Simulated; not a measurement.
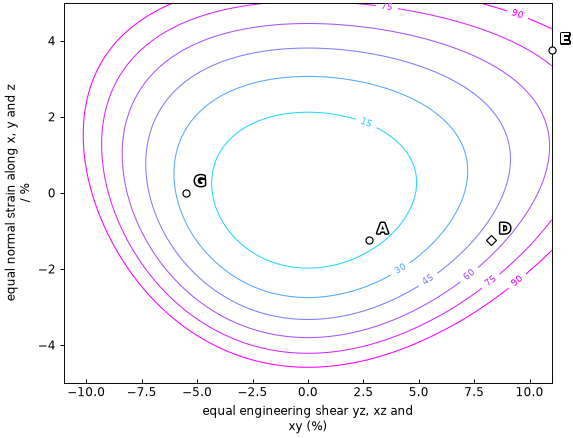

YbAg (Pm-3m, No. 221; 2 atoms in the cell). 
- The energy is mapped over two homogeneous strains (x, y and z along the cube axes).
- Coordinates scanned: (1) equal engineering shear yz, xz and xy; (2) equal normal strain along x, y and z.
- Nothing is relaxed (symmetry fixes all fractional coordinates).
- Grid: 9 × 9 points.
- Points are written as (first, second).
- Energies are in meV/atom, from the lowest grid point.
- All numbers below come from DFT PBEsol, scalar-relativistic, plane waves, PAW. Settings: cutoff 420 eV, k-mesh 12×12×12, gaussian smearing 0.15 eV, no spin polarisation.

The picture shows contour lines labelled in meV/atom (none above 90), lettered points. Between grid points the surface is interpolated.

Q: What kind of point is each of A, D, G: minimum, saddle, maximum or slope?

A: A: on a slope; D: on a slope; G: on a slope. (In these two coordinates alone; a stationary point may lie a little off the grid point.)

Q: Rank the lettered points by energy, lowest first.

A: A (12 meV/atom), G (25 meV/atom), D (53 meV/atom), E (81 meV/atom).

Run time: the run behind this (2 atoms in its input) needed 8.7 min of wall time on 2 threads of Arm Neoverse V1. Command: `dft run input.yaml --threads 2 --pin off --max-ram 5120MiB --backend cpu --events-out ev --progress --plain --runs-dir out`. The host was shared, and the program was a development build.
